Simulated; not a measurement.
Structure (in its standard cell), the end point of a relaxation with DFT, PBEsol, plane waves (420 eV) with PAW, scalar-relativistic; the starting structure was generated, so it need not be a known form of this composition:

```
Ti
1.0
     4.05853    0.00000    0.00000
     0.00000    4.05853    0.00000
     0.00000    0.00000    4.05853
Ti
4
Direct
  0.00000 0.00000 0.00000
  0.00000 0.50000 0.50000
  0.50000 0.00000 0.50000
  0.50000 0.50000 0.00000
```

Q: Predict the [111] zone-axis pattern (200 kV, kinematic, B = 0.3 Å²).

A: The spots form a hexagonal net with both shortest vectors at d = 1.43 Å, 60.0° apart. They are -2 2 0 and -2 0 2. The pattern has symmetry 6mm. The lattice centring (F) removes all reflections that break h + k = 2n, h + l = 2n.

Strongest reflections with d > 0.80 Å, one of each family (|F|² from tabulated Gaussian fits of the electron scattering factors, times a small damping for the curvature of the Ewald sphere):

```
    hkl  d (Å)  I (strongest = 100)
 2 0 -2  1.435                  100
4 -2 -2  0.828                   18
```

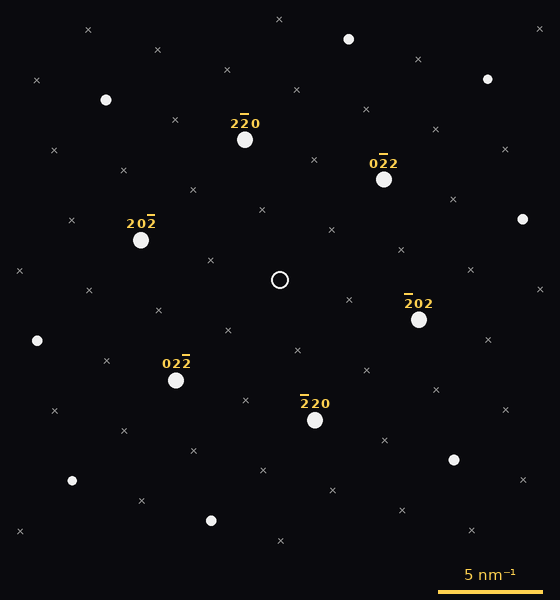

Calculated pattern, seen from the source side with [111] pointing towards the source; crosses mark the places of extinct reflections.

Timing: the PBEsol relaxation behind this took 2.5 s (wall time) on 2 threads (processor not recorded). The program was a development build.
